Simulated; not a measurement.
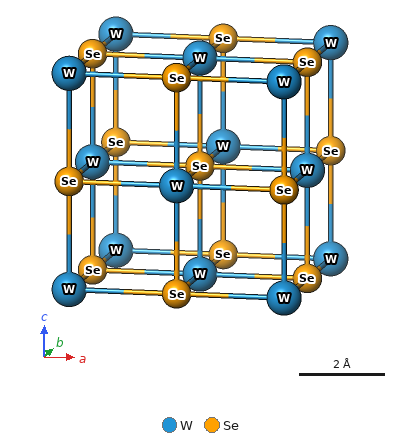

*The structure as given in the input (ball-and-stick view of the cell 4 times as large as that of the calculation, set on its symmetry axes, seen slightly off an axis).*

## Single-point calculation of WSe

- system: WSe (Fm-3m, 2 atoms in the cell)
- method: DFT, RPBE, plane waves, PAW, no spin polarisation

The structure was made by swapping elements on the sites of another compound; it need not be a known phase.

The program's output:
```
Engine: dft, x86_64-unknown-linux-gnu
Pseudopotentials: kind: paw
Pseudopotential: W, paw, valence charge 14, recommended cutoff 420 eV (normal), W.paw
Pseudopotential: Se, paw, valence charge 16, recommended cutoff 420 eV (normal), Se.paw
Functional definition: RPBE
  parameter kappa = 0.804
  parameter beta = 0.06672455060314922
  exchange = rpbe_x(kappa = kappa, mu = beta*pi^2/3)
  correlation = pbe_c(beta = beta)
Crystal: 2 atoms, lattice volume = 35.777 Å³
Basis set: ecut = 420 eV, 725 PW (Γ), exchange–correlation on 50×50×50 points (8 copies of the dense FFT grid, shifted against one another)
Bands: 19, of which v1, the nominal top of the filled ones, is band 15 counted from 1 (14 counted from 0)
Symmetry: 48 space group operations
Space group: Fm-3m (ITA 225), of the structure as read, at distance tolerance 3.3e-5 Å
k-points: 195 of 5832
Non-local potential: W, projectors of the file, l = 0: 3, l = 1: 2, l = 2: 2, l = 3: 1
Non-local potential: Se, projectors of the file, l = 0: 2, l = 1: 2, l = 2: 3, l = 3: 1
PAW form: soft (Blöchl's): semilocal exchange-correlation on the pseudo side does not see the compensation charge
PAW frozen core: W, regenerated for the run's functional, and the local potential with it (the file was generated under x = pbe(κ = 0.804, μ = 0.2195149727645171), c = pbe(β = 0.06672455060314922))
PAW frozen core: Se, regenerated for the run's functional, and the local potential with it (the file was generated under x = pbe(κ = 0.804, μ = 0.2195149727645171), c = pbe(β = 0.06672455060314922))
PAW one-centre angular grid: W, 590 points (default); XC on 64 Gauss nodes
PAW one-centre angular grid: Se, 590 points (default); XC on 64 Gauss nodes
Initial density: superposition of atomic densities (neutral atoms: chi_scale 0, normalization atom), corrected by the library's trained network
Initial wavefunctions: pseudopotential atomic-orbital guess
Functional: x = rpbe, c = pbe(β = 0.06672455060314922)
SCF iter   1: F=—  HF=-15870.179033 eV  |F-HF|=—  |Δ(HF+E_count)|=         —  Δρ=5.50e-3  dr2=1.79e-2  ethr=1.77e-3  ⟨swp⟩=5.1  Hψ=17717  notcnv=0
preconditioner: auto → Kerker (q_TF=auto, 2.649 Å⁻¹)  [metal: Δε(μ)=0.002 eV  Ē_g=8.038 eV  σ=0.100 eV  W_gap=0.01  n_scr=14 (ndim 8)  ℏωp=21.5 eV  f_vac=0.000  D(μ)=3.17/eV (n_scr^D=50)]
SCF iter   2: F=—  HF=-15870.175508 eV  |F-HF|=—  |Δ(HF+E_count)|=   3.52e-3  Δρ=2.35e-3  dr2=3.32e-3  ethr=5.98e-5  ⟨swp⟩=1.0  Hψ=5272  notcnv=0
SCF iter   3: F=—  HF=-15870.174658 eV  |F-HF|=—  |Δ(HF+E_count)|=   8.50e-4  Δρ=7.18e-4  dr2=2.56e-4  ethr=1.11e-5  ⟨swp⟩=2.0  Hψ=4668  notcnv=0
SCF iter   4: F=—  HF=-15870.174589 eV  |F-HF|=—  |Δ(HF+E_count)|=   6.90e-5  Δρ=2.00e-4  dr2=1.55e-5  ethr=8.54e-7  ⟨swp⟩=2.5  Hψ=5921  notcnv=0
SCF iter   5: F=—  HF=-15870.174589 eV  |F-HF|=—  |Δ(HF+E_count)|=   5.71e-7  Δρ=8.14e-5  dr2=2.16e-6  ethr=5.15e-8  ⟨swp⟩=2.0  Hψ=6475  notcnv=0
SCF iter   6: F=—  HF=-15870.174589 eV  |F-HF|=—  |Δ(HF+E_count)|=   7.36e-7  Δρ=2.23e-5  dr2=1.66e-7  ethr=7.19e-9  ⟨swp⟩=2.0  Hψ=6363  notcnv=0
SCF iter   7: F=-15870.174589 eV  HF=-15870.174589 eV  |F-HF|=4.06e-9  |Δ(HF+E_count)|=   6.31e-8  Δρ=4.04e-6  dr2=4.46e-9  ethr=3.33e-10  ⟨swp⟩=4.3  Hψ=13719  notcnv=0
SCF 1 converged in 7 iterations: F = -15870.174589 eV  dr2 = 4.46e-9
  greatest PAW one-centre occupation: 1.000 electrons in one spin orbital (limit 2), on the Se atom at site 1 (counted from 0), in its partial waves of l = 2
SCF converged after 7 iterations
Free energy (F): -15870.174589 eV
Harris-Foulkes:  -15870.174589 eV  (|F-HF|=4.06e-9)
Internal energy: -15870.158798 eV  (E = F + TS)
E sigma→0 (E₀):  -15870.166694 eV
Entropy (-TS):   -0.015791 eV (-7.896 meV/atom)
Fermi energy:    17.631053 eV
--- Per-component energies (eV) ---
  E_band       = -420.142660
  E_kinetic    = 571.208701
  E_local      = -2762.452534  (includes V_loc(G=0)·N_el)
  E_nonlocal   = -592.374834
  E_hartree    = 1303.468085
  E_xc         = -370.621970
  E_vxc        = -335.825959  (∫ρ·V_xc dr)
  E_paw        = -10494.558696  (= ΣΔE_a)
  E_vpaw       = 92.366655  (= ΣTr[D̂ρ^β])
  E_aug_tail   = -0.000654  (compensation charges beyond the density's cutoff)
  E_ewald      = -3524.534722
  E_core_change = -0.292173  (= ΣΔE_core)
  E_smearing   = -0.015791  (= −TS)
  E_closure    = 0.000000  (closes the sum)
  Σ components = -15870.174589   (vs F -15870.174589, Δ=0.00e0)
--- Forces (eV/Å), atoms counted from 1 ---
  atom   1  W     -0.00000000     0.00000000     0.00000000
  atom   2  Se     0.00000000    -0.00000000     0.00000000
  max |Σ_I F_I| component: 1.39e-29 eV/Å
--- Stress (GPa, compression-positive) ---
        2.498732       0.000000       0.000000
        0.000000       2.498732       0.000000
        0.000000       0.000000       2.498732
  P = ⅓ Tr σ = 2.4987 GPa (24.987 kbar)
--- Band table (eV; the first three rows and the last of 195) ---
  k-point 0: bands = ["-56.9167", "-31.9294", "-31.9294", "-31.9156", "-31.9156", "-31.9156", "-21.1924", "-21.1924", "-21.1924", "1.0086", "14.9182", "14.9182", "14.9182", "15.4625", "15.4625", "15.4625", "15.9571", "15.9571", "19.0104"]
  k-point 1: bands = ["-56.9166", "-31.9294", "-31.9294", "-31.9156", "-31.9156", "-31.9156", "-21.1952", "-21.1926", "-21.1926", "1.0502", "14.3691", "14.5017", "14.5017", "15.5552", "15.5552", "15.7527", "16.3944", "16.3944", "19.3066"]
  k-point 2: bands = ["-56.9164", "-31.9295", "-31.9295", "-31.9156", "-31.9156", "-31.9156", "-21.2034", "-21.1931", "-21.1931", "1.1728", "13.4719", "13.8823", "13.8823", "15.7058", "15.7058", "16.0154", "17.1997", "17.1997", "20.0491"]
  k-point 194: bands = ["-56.9132", "-31.9298", "-31.9289", "-31.9153", "-31.9150", "-31.9143", "-21.2530", "-21.2449", "-21.2244", "2.6618", "11.1852", "11.1983", "11.4657", "16.7236", "17.4230", "17.4756", "18.4384", "18.8567", "23.8493"]
```

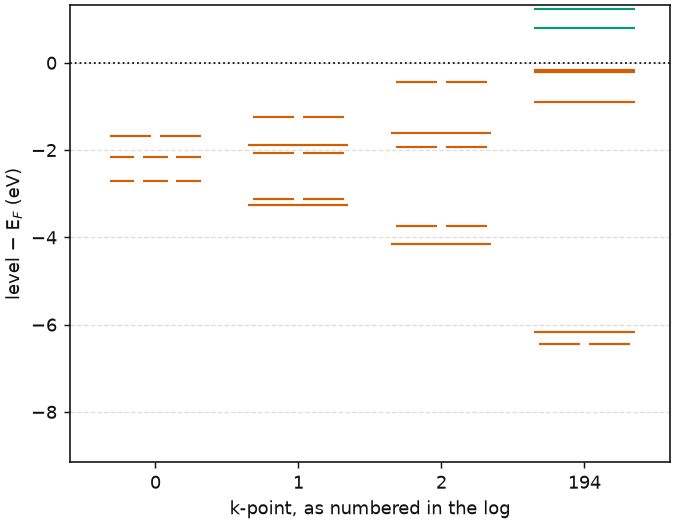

*Kohn–Sham levels near the Fermi level (dotted) at the few k-points that the log prints; levels within 0.02 eV of each other stand side by side.*

The system is metallic on the full mesh.

The run was set up as follows.

Input:
```yaml
crystal:
  lattice:
    - [0.0, 2.6153187715, 2.6153187715]
    - [2.6153187715, 0.0, 2.6153187715]
    - [2.6153187715, 2.6153187715, 0.0]
  atoms:
    - { symbol: W, position: [0.0, 0.0, 0.0] }
    - { symbol: Se, position: [0.5, 0.5, 0.5] }
kpoints:
  mp_grid: { grid: [18, 18, 18] }
hamiltonian:
  xc: rpbe
scf:
  occupations: { method: gaussian, width: 0.1 }
output:
  forces: true
  eigenvalues: true
  stress: true
```

Launch command:
```bash
dft run input.yaml --threads 1 --pin off --max-ram 2560MiB --backend cpu --events-out ev --progress --plain --runs-dir out
```

Results in brief:

- outcome: converged
- space group (tolerance 0.01 Å): Fm-3m (225)
- electrons treated: 30
- free energy: −15870.1746 eV
- Fermi energy: 17.631 eV
- gap on the k-point mesh: none (metallic)
- pressure: 2.50 GPa
- largest force (length of the vector): under 0.001 eV/Å
- hardware: 1 thread of Intel Xeon @ 2.50GHz (Skylake/Cascade Lake), 192 GiB of memory available, shared host
- wall time: 11 s
- peak memory: 0.46 GiB

Notes:

Settings noted for this run: hamiltonian.xc set to rpbe (from pbe); basis.ecutwfc removed. Spin–orbit coupling is left out, which matters for W.
